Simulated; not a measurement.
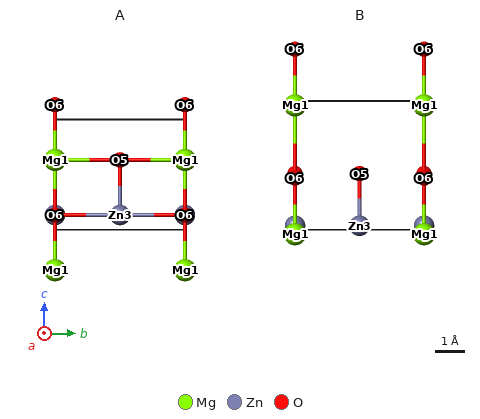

Two geometries of a crystal of MgZn$_{2}$O$_{3}$ (a generated structure, set up in P4mm) (coarse preliminary run), drawn at one scale. One is the start of a relaxation, the other its converged end. A ball-and-stick model of the cell of the calculation, seen along the a axis.

Computed with an electronic-structure code, DFT PBE, scalar-relativistic, plane waves, PAW. Settings: plane-wave cutoff 420 eV; k-point mesh 4 × 4 × 4; occupations gaussian; smearing width 0.1 eV; collinear spin; cell and atoms relaxed; force threshold 0.04 eV/Å; at most 70 steps.

Question: Which one is relaxed?

Answer: Structure A is the relaxed one. The atom that moves furthest relative to the cell is the Mg atom (1.27 Å along −c). By element the largest moves are Mg 1.27 Å, O 1.02 Å, Zn 0.39 Å. The drawn cell changes as follows: a = b 4.462 → 4.493 Å (+0.7 %), c 4.455 → 3.813 Å (−14.4 %); the volume changes by −13.2 %. Some distances before and after: Mg–O 3.247 → 2.247 Å, O–Zn 2.650 → 1.907 Å, Mg–Zn 2.250 → 2.947 Å, Mg–O 2.513 → 1.907 Å. New near contacts form, among them: Mg–O (3.25 → 2.25 Å), O–Zn (2.65 → 1.91 Å), O–Zn (2.77 → 2.25 Å). The space group (tolerance 0.01 Å) goes from P4mm (No. 99) to P4/mmm (No. 123). The energy falls by 2177 meV per atom in 12 accepted moves (14 points after the start). Largest force component: 3 eV/Å at the start, 0.0003 eV/Å at the end. Pressure: 11.54 GPa at the start and 0.01 GPa at the end. The SCF was repeated twice at an unchanged geometry on a basis and grid sized afresh for the cell, which shifted the energy by 1.8 meV per atom at most. The program noted that the starting moments weren't kept. Cost: 4.1 min on 1 thread of AMD EPYC 7R43 64-Core Processor (Zen 3), with other jobs on the host, peak memory 0.42 GiB.
